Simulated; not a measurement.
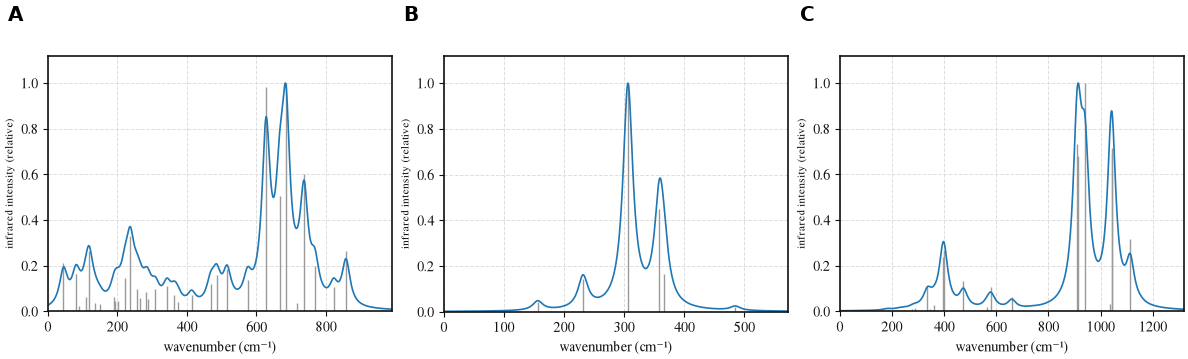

Each panel shows the infrared spectrum of the zone-centre phonons for one of these solids: AsO₂, P1 (No. 1), 16.0 Å³/atom; HfSi₃O₈, C2 (No. 5), 18.3 Å³/atom; Mg₂ZnO₃, I4/mmm (No. 139), 9.8 Å³/atom.

Method: infrared-active and silent optical phonons at the zone centre of an insulator with atoms at rest in the given cell, intensity summed over the level, zero macroscopic field, imaginary frequencies are negative; PAW. Level: PBE, no spin polarisation.

> Which panel belongs to which solid?

A is AsO₂ (strongest line at 684.9, highest clear line at 857.6 cm⁻¹); B is Mg₂ZnO₃ (strongest line at 306.6, highest clear line at 366.0 cm⁻¹); C is HfSi₃O₈ (strongest line at 940.1, highest clear line at 1113.2 cm⁻¹).

Cost: 3 timed runs behind this (PBE phonon) took 14 to 34 min of wall time each, on 1 to 4 threads of AMD EPYC 7R43 (Zen 3) or Intel Xeon 6975P-C (Granite Rapids). The hosts were shared, and the program was a development build.
